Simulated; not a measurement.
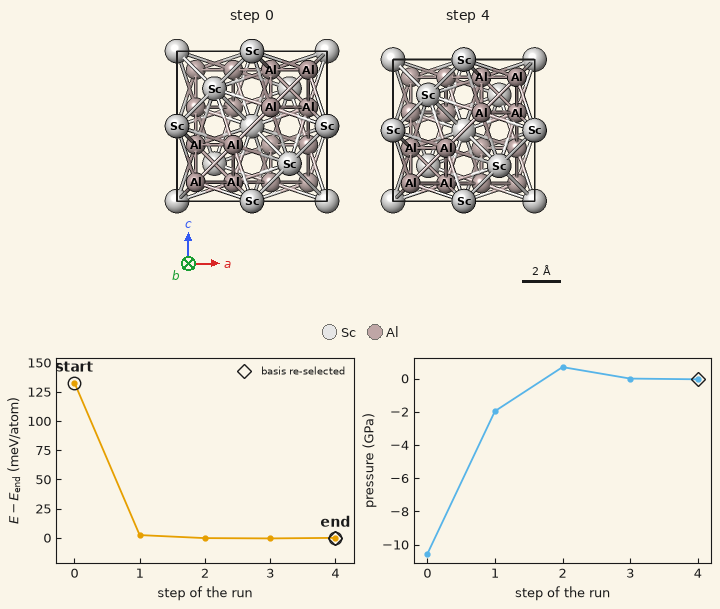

First and last geometry of a relaxation of crystalline ScAl2 (a generated structure, set up in Fd-3m) (coarse preliminary run), with the history of the run. A ball-and-stick model of the conventional cell (4 times the calculation's cell), seen along the b axis. Lengths and directions refer to the drawn axes.

Level of theory: DFT PBE, scalar-relativistic, plane waves, PAW. Settings: plane-wave cutoff 420 eV; k-point mesh 4 × 4 × 4; occupations gaussian; smearing width 0.1 eV; no spin polarisation; cell and atoms relaxed; force threshold 0.04 eV/Å; at most 70 steps.

**Read the history and describe the run.**

It converged. After 3 accepted moves (4 points after the start) the energy has fallen by 133 meV per atom. All forces vanish by symmetry, so only the cell relaxes. The pressure goes from −10.56 to −0.05 GPa. The SCF was repeated once at an unchanged geometry on a basis and grid sized afresh for the cell, which shifted the energy by 0.5 meV per atom at most. The atoms keep their places relative to the cell (all moves are under 0.005 Å). Cell: a = b = c 8.043 → 7.591 Å (−5.6 %). Volume −15.9 %. Near-neighbour distances that change, for instance: Sc–Sc 3.483 → 3.287 Å, Al–Sc 3.334 → 3.147 Å, Al–Al 2.844 → 2.684 Å. The space group stays Fd-3m (No. 227). The run took 4.7 s on 1 thread of Intel(R) Xeon(R) 6975P-C (Granite Rapids), with other jobs on the host, peak memory 0.44 GiB.
